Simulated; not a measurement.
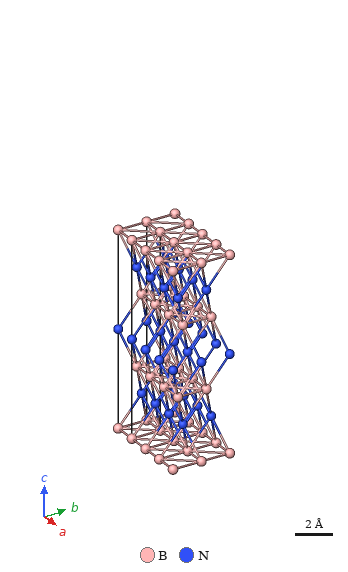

A crystal of BN (built on the CuPt (L1_1)_166 type) (coarse preliminary run), before the relaxation. A ball-and-stick model of the conventional cell (3 times the calculation's cell), repeated 4 × 2 × 1 with one cell outlined, seen slightly off an axis. Lengths and directions refer to the drawn axes.

Case: CuPt (L1_1) type (R-3m, No. 166).

Theory: DFT PBE, scalar-relativistic, plane waves, PAW.

Input
```yaml
crystal:
  lattice:
    - [1.1790095309, 0.68070147, 3.7553636911]
    - [-1.1790095309, 0.68070147, 3.7553636911]
    - [0.0, -1.3614029401, 3.7553636911]
  atoms:
    - { symbol: B, position: [0.0, 0.0, 0.0] }
    - { symbol: "N", position: [0.5, 0.5, 0.5] }
basis:
  ecutwfc: 420
kpoints:
  mp_grid: { grid: [12, 12, 12] }
hamiltonian:
  xc: pbe
scf:
  occupations: { method: gaussian, width: 0.1 }
  lower_state_search: "off"
output:
  forces: true
  stress: true
  eigenvalues: true
relax:
  adjacent_minimum: "off"
  f_tol: 0.04
  max_steps: 70
  cell: { stress_tol: 0.4 }
```

Command:
```bash
dft run input.yaml --threads 1 --pin off --max-ram 2560MiB --backend cpu --events-out ev --progress --plain --runs-dir out
```

**Where does the relaxation end?**

After 34 accepted moves (41 points after the start) the energy has fallen by 1.312 eV per cell of the calculation. All forces vanish by symmetry, so only the cell relaxes. Pressure: −31.67 GPa at the start and 0.07 GPa at the end. The line search rejected the trial step at point 11 of the run, counted from 0. The SCF was repeated 6 times at an unchanged geometry on a basis and grid sized afresh for the cell, which shifted the energy by 64.6 meV per cell of the calculation at most. No atom moves by more than 0.005 Å relative to the cell. Cell: a = b 2.358 → 1.816 Å (−23.0 %), c 11.266 → 22.010 Å (+95.4 %). Volume +15.9 %. Near-neighbour distances that change, for instance: B1–N2 2.319 → 3.815 Å, N2–N2 2.358 → 1.816 Å, B1–B1 2.358 → 1.816 Å. The space group stays R-3m (No. 166).

The structure at the end:

```xyz
2
Lattice="0.9080 0.5242 7.3365 -0.9080 0.5242 7.3365 0.0000 -1.0485 7.3365" Properties=species:S:1:pos:R:3 pbc="T T T"
B     0.0000   -1.0485    7.3365
N     0.0000    0.0000   11.0048
```

After the run, drawn alike:

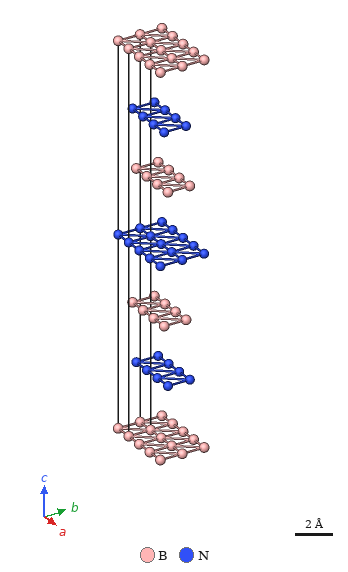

Timing: the PBE cell relaxation behind this (2 atoms in its input) took 95 s (wall time) on one thread of Arm Neoverse V1, with a peak memory of 0.31 GiB. The host was shared, and the program was a development build.
